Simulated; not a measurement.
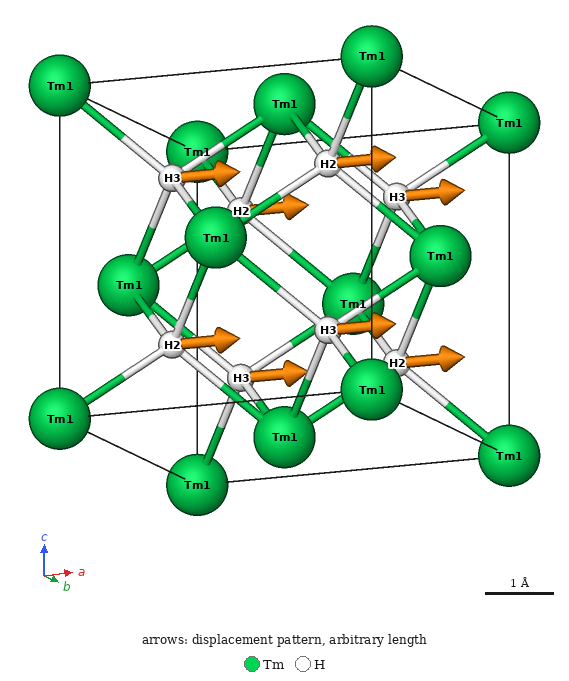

The lowest optical mode of a crystal of TmH2 (a generated structure), space group Fm-3m (No. 225), at the zone centre. The orange arrows give the relative displacements of the atoms. Style: ball-and-stick. Shown: the conventional cell (4 times the calculation's cell), from a free direction. Lengths and directions refer to the drawn axes.

All numbers below come from an electronic-structure code, DFT PBE, scalar-relativistic, plane waves, PAW; 4f electrons in the core of a trivalent norm-conserving potential.

Input file:
```yaml
crystal:
  lattice:
    - [0.0, 2.537219444, 2.537219444]
    - [2.537219444, 0.0, 2.537219444]
    - [2.537219444, 2.537219444, 0.0]
  atoms:
    - { symbol: Tm, position: [0.0, 0.0, 0.0] }
    - { symbol: H, position: [0.25, 0.25, 0.25] }
    - { symbol: H, position: [0.75, 0.75, 0.75] }
basis:
  ecutwfc: 690
kpoints:
  mp_grid: { grid: [16, 16, 16] }
hamiltonian:
  xc: pbe
  pseudopotentials:
    kind: paw
    paw: { Tm: "pseudopotentials/pbe/nc/lanthanide_3plus/Tm.nc.paw" }
scf:
  occupations: { method: fermi_dirac, width: 0.15 }
output:
  eigenvalues: true
phonons:
  method: dfpt
  eigenvectors: true
```

Command:
```bash
dft run input.yaml --threads 1 --pin off --max-ram 2560MiB --backend cpu --events-out ev --progress --plain --runs-dir out
```

The frequencies depend somewhat on the k-mesh and the smearing.

Is this crystal at a minimum with respect to the drawn distortion?

Yes: this softest mode has a real frequency, and so have all others here. That speaks for this wave vector alone: the rest of the zone wasn't checked in this run. This is the T₁u mode (triply degenerate; one member of the set is drawn) at 934 cm⁻¹, the lowest optical level, infrared-active by symmetry. The Tm atoms hardly move; the H sublattice moves as a whole against them, along a; the kinetic energy is shared as H 99 %, Tm 1 %. The crystal is a metal, so free carriers screen the infrared response.

Timing: the PBE phonon run behind this took 68 s of wall time on one thread of Arm Neoverse V1, with a peak memory of 0.86 GiB. The host was shared with other jobs. The program was a development build.
